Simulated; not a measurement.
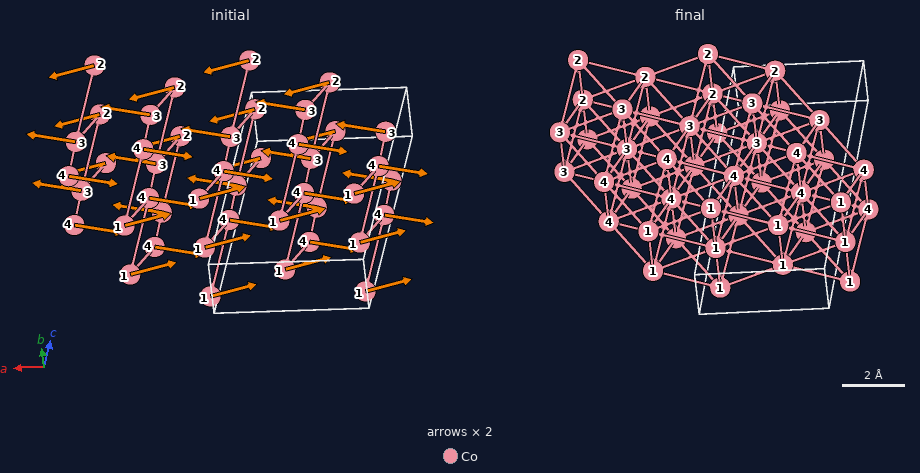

The structure of solid Co (built on the F_12 type) (coarse preliminary run) before (left) and after (right) a relaxation, at one scale. The orange arrows give the displacements (the part carried along by the change of the cell is left out), 2 times their true length.

Style: ball-and-stick. Shown: the conventional cell (2 times the calculation's cell), repeated 2 × 2 × 1 with one cell outlined, from a free direction. Lengths and directions refer to the drawn axes.

Case: F type (C2/m, No. 12).

Computed with DFT PBE, scalar-relativistic, plane waves, PAW.

The input:
```yaml
crystal:
  lattice:
    - [2.5363514373, -1.5125877662, 0.0]
    - [2.5363514373, 1.5125877662, 0.0]
    - [-1.4166767895, 0.0, 6.5668628947]
  atoms:
    - { symbol: Co, position: [0.0504, 0.0504, 0.0996] }
    - { symbol: Co, position: [0.9496, 0.9496, 0.9004] }
    - { symbol: Co, position: [0.505, 0.505, 0.6] }
    - { symbol: Co, position: [0.495, 0.495, 0.4] }
basis:
  ecutwfc: 420
kpoints:
  mp_grid: { grid: [6, 6, 4] }
hamiltonian:
  xc: pbe
scf:
  occupations: { method: gaussian, width: 0.1 }
  lower_state_search: "off"
output:
  forces: true
  stress: true
  eigenvalues: true
relax:
  adjacent_minimum: "off"
  f_tol: 0.04
  max_steps: 70
  cell: { stress_tol: 0.4 }
```

Describe what moved and what it gained.

Answer. Over 13 accepted moves (15 points after the start) the energy falls by 29.746 eV per cell of the calculation. The largest force component goes from 71 to 0.0007 eV/Å. Pressure: 184.44 GPa at the start and 0.12 GPa at the end. The SCF was repeated twice at an unchanged geometry on a basis and grid sized afresh for the cell, which shifted the energy by 0.122 eV per cell of the calculation at most. The largest moves relative to the cell, 0.85 Å, are those of Co3 and Co4. Co3 goes roughly along +a. The volume changes by −18.0 %, with a 5.073 → 4.250 Å (−16.2 %), b 3.025 → 2.453 Å (−18.9 %), c 6.718 → 8.051 Å (+19.8 %), β 102.2° → 100.1°. Among the contacts that change: Co3–Co4 1.334 → 2.442 Å, Co1–Co2 1.328 → 2.431 Å, Co1–Co2 (another image) 3.413 → 2.434 Å, Co3–Co4 (another image) 3.418 → 2.443 Å. New near contacts form: Co1–Co1 (2.95 → 2.45 Å), Co1–Co2 (3.41 → 2.43 Å), Co2–Co2 (2.95 → 2.45 Å), Co3–Co3 (2.95 → 2.45 Å). Among the angles between lasting bonds that change: Co2–Co3–Co4 143.1° → 119.6°, Co1–Co2–Co3 134.8° → 146.2°, Co3–Co2–Co3 71.6° → 60.5°. The space group (tolerance 0.01 Å) goes from C2/m (No. 12) to R-3m (No. 166). The run took of the order of 90 core-seconds on a shared host.
